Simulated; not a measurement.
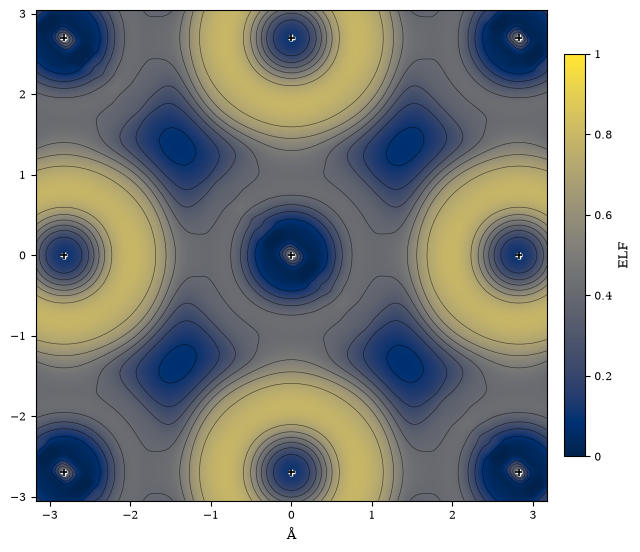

The ELF on a plane through atoms (crosses mark nuclei in the plane).

These are results of DFT, PBE, plane waves, PAW, not measurements.

Candidates:
A. BaO, a = 3.84 Å, b = 3.84 Å, c = 5.63 Å, α = 90.00°, β = 90.00°, γ = 90.00°. Space group I4/mmm; started from the rocksalt prototype, which need not be the ambient phase; changed on purpose from its base cell (epitaxial xy strain -2.0%); computed pressure about 3 GPa in this cell.
B. GeSe, a = 3.82 Å, b = 3.82 Å, c = 5.65 Å, α = 90.00°, β = 90.00°, γ = 90.00°. Space group I4/mmm; started from the rocksalt prototype, which need not be the ambient phase; changed on purpose from its base cell (epitaxial xy strain -4.0%); computed pressure about 7 GPa in this cell.
C. BeS, a = 5.06 Å, b = 5.06 Å, c = 5.06 Å, α = 90.00°, β = 90.00°, γ = 90.00°. Space group F-43m; started from the zincblende prototype, which need not be the ambient phase; changed on purpose from its base cell (hydrostatic strain +4.0%); computed pressure about −8 GPa in this cell.

Question: Which candidate gave the map?

Answer: Candidate B: GeSe on the (110) plane of the conventional cell, which holds Ge and Se. Ge–Se (2.70 Å): the ELF is about 0.55 at the midpoint and 0.40 at its lowest between the atoms. Ge–Se (2.82 Å): the ELF is about 0.50 at the midpoint.

Time and hardware: 3 timed runs behind this (PBE single point; inputs of 2 atoms) took 1 to 1.3 s of wall time each, on 2 threads of AMD EPYC 7R13 (Zen 3). Launch command: `dft run input.yaml --threads 2 --pin off --max-ram 29491MiB --backend cpu --events-out ev --progress --plain --runs-dir out`. The hosts were shared, and the program was a development build.
